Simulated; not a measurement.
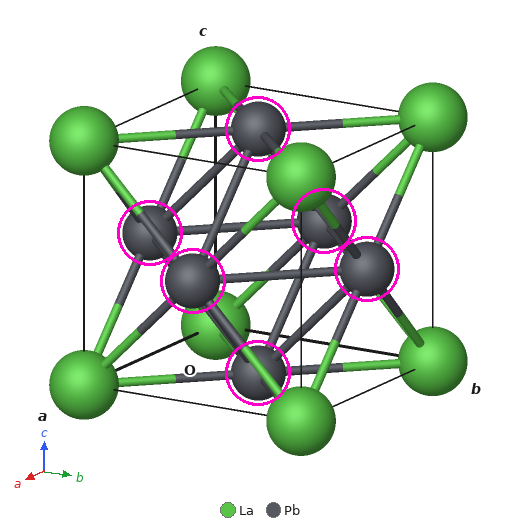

One unit cell; the ringed atoms, with their copies on corners, edges and faces, form one crystallographic orbit. Crystal: LaPb3, coordinates from a relaxation with DFT, PAW plane waves, pbe, spin-orbit; the starting structure was generated, so it need not be a known form of this composition. Symmetry computed with spglib at a tolerance of 0.002 Å; standard conventional cell.

a = 4.977 Å, b = 4.977 Å, c = 4.977 Å, α = 90.00°, β = 90.00°, γ = 90.00°; space group Pm-3m, No. 221.

Q: Which Wyckoff position do the ringed atoms fill?

A: Pb on 3c, site symmetry 4/mm.m: 48 operations a cell over 16 that keep the site give 3 atoms, with 0 free parameters.

Q: List their coordinates.

A: (0, 1/2, 1/2); (1/2, 0, 1/2); (1/2, 1/2, 0).

Time and hardware: the run behind this (4 atoms in its input) took 2.4 min of wall time on 2 threads (processor not recorded). The program was a development build.
